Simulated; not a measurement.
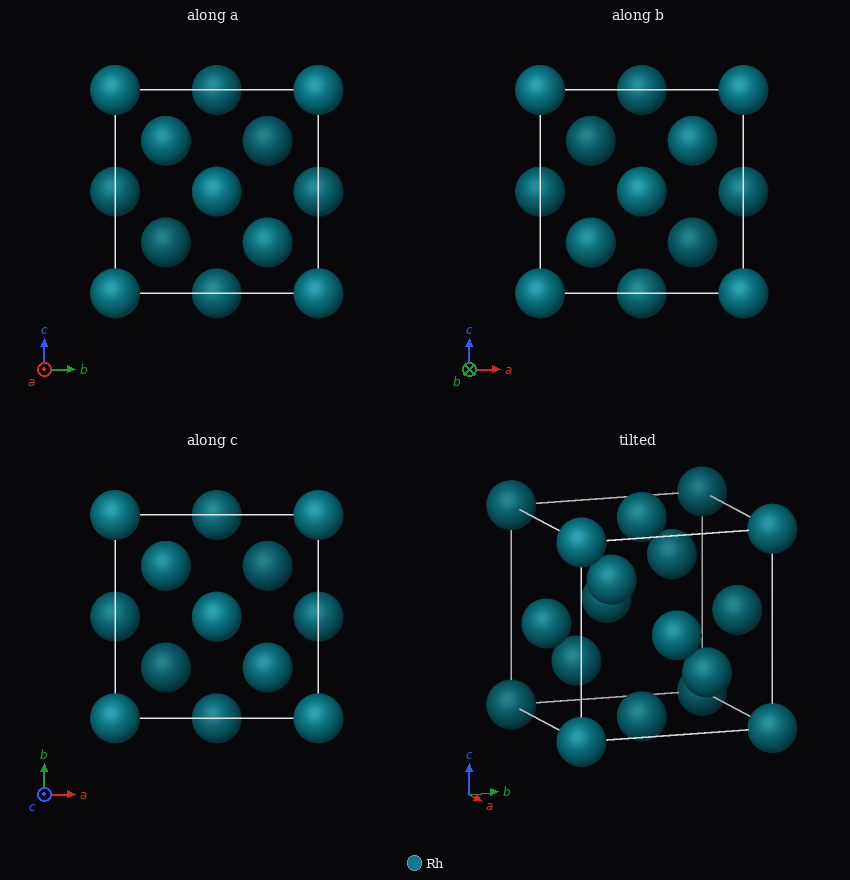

View along the a axis, along the b axis, along the c axis and slightly off an axis, drawn as a spheres-only model. The wireframe shows the conventional unit cell.

Lattice parameters: a = 5.363 Å, b = 5.363 Å, c = 5.363 Å, α = 90.00°, β = 90.00°, γ = 90.00°.

Put the structure into a table of Wyckoff sites.

Answer. Space group Fd-3m:1 (No. 227).
```tsv
atom	site	x	y	z
Rh	8a	0.2500	0.7500	0.7500
```

Its origin is a structure type filled with this element by a generator (whether the element takes this form wasn't checked). Earlier steps of the study may have refined or changed the cell and positions. An electronic-structure calculation with the program was run on it.

At this level of theory the cell isn't at rest (compressed, at 13 GPa), so its distances can differ from those at equilibrium, the more so the softer the solid.

Cost: a run of the PBE equation of state behind this (2 atoms in its input) took 1.6 s (wall time) on 2 threads of AMD EPYC 9R45 (Zen 5), with a peak memory of 0.37 GiB. The host was shared, and the program was a development build.
